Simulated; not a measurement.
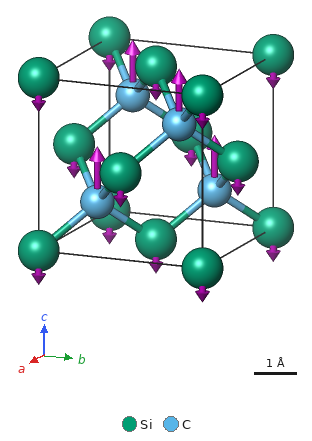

The lowest optical mode of a crystal of SiC (a generated structure) at a fixed volume, space group F-43m (No. 216), at the zone centre. Displacements are drawn as purple arrows; their common scale and sign are arbitrary. A ball-and-stick model of the conventional cell (4 times the calculation's cell), seen slightly off an axis. Lengths and directions refer to the drawn axes.

All numbers below come from DFT LDA, scalar-relativistic, plane waves, PAW. (plane-wave cutoff 420 eV; k-point mesh 8 × 8 × 8; occupations fixed; no spin polarisation)

Frequencies are those without the non-analytic (LO–TO) term.

Question: Is this crystal at a minimum with respect to the drawn distortion?

Answer: Yes: this softest mode has a real frequency, and so have all others here. That speaks for this wave vector alone: the rest of the zone isn't judged here. This is the T₂ mode (triply degenerate; one member of the set is drawn) at 23.9 THz, the only optical level, infrared- and Raman-active by symmetry. The C sublattice moves against the Si sublattice, along c; the kinetic energy is shared as C 70 %, Si 30 %. Its infrared intensity is 61 (D/Å)²/amu for the set. The value is the transverse one; the longitudinal partner lies at 973 cm⁻¹.

Cost: the LDA phonon run behind this took 5 s of wall time on 4 threads of virtual AMD Turin (Zen 5), with a peak memory of 0.42 GiB. The command was `dft run input.yaml --threads 4 --pin off --max-ram 12288MiB --backend cpu --events-out ev --progress --plain --runs-dir out`. The host was shared, so the time is rough. The program was a development build.
